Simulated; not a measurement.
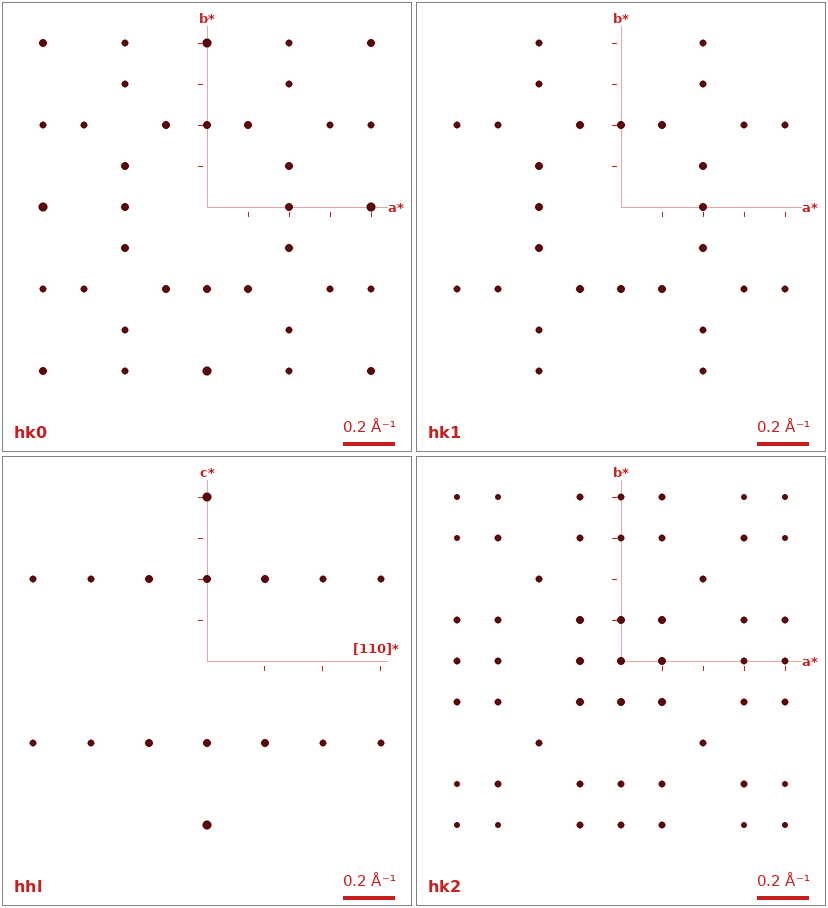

Simulated precession-type sections (X-rays; kinematic intensities, B = 0.5 Å²). The ticks mark integer indices of the conventional cell.

The compound is Te. Structure: the end point of a relaxation with DFT, PBE, plane waves (420 eV) with PAW, scalar-relativistic; the starting structure was generated, so it need not be a known form of this composition.

**What cell do the layers give?**

a* = 0.162, b* = 0.162, c* = 0.162 Å⁻¹; the cell is cubic with a = 6.16 Å.

**List the systematic absences.**

Reflections are present only under these conditions. hkl: no condition; hk0: no condition; hhl: l = 2n; h00: h = 2n. The lattice is primitive (P). Further gaps, such as 0 4 1, 4 0 1, 1 4 0, come from atoms on special positions, not from the group's general conditions. A few very weak reflections are below the display threshold.

**Which space groups fit?**

The intensities have Laue symmetry m-3m (the hk0 layer shows 4mm, hk1 shows 4mm). With these conditions the candidates are P-43n (No. 218), Pm-3n (No. 223). Diffraction geometry alone does not choose among them; the structure has Pm-3n.

Timing: the PBE relaxation behind this (8 atoms in its input) took 22 s of wall time on 2 threads (processor not recorded). The program was a development build.
